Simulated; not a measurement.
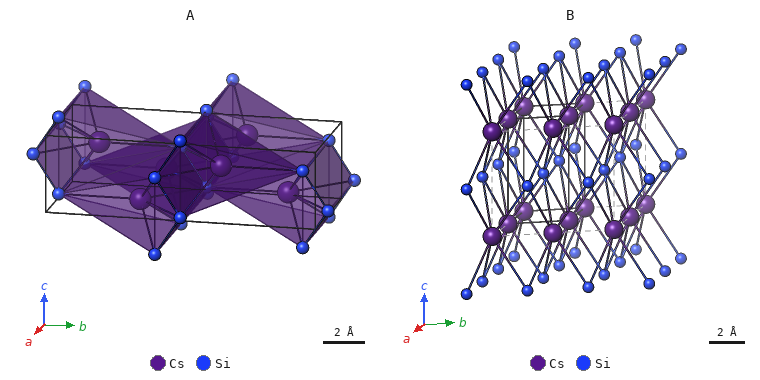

Two structures of CsSi, each relaxed to rest (conventional cells in solid outline, small ones repeated, not to one scale). Method: DFT PBE, scalar-relativistic, plane waves, PAW, without spin polarisation.

What are A and B?

A: 8 atoms a cell on a base-centred orthorhombic lattice, Cmcm. B: 2 atoms a cell on a primitive hexagonal lattice, P-6m2.

Compare their energies: which is lower?

A is lower, by 889 meV/atom at this level of theory (energies at zero smearing). Volumes: A 39.1, B 34.7 Å³/atom.

One or both may be structure types tried for this composition rather than known phases.

Of two timed runs behind this, the shorter needed 46 s of wall time and the longer 76 s, on one thread of AMD EPYC 9R45 (Zen 5) or Arm Neoverse V2. Shared hosts; development build.
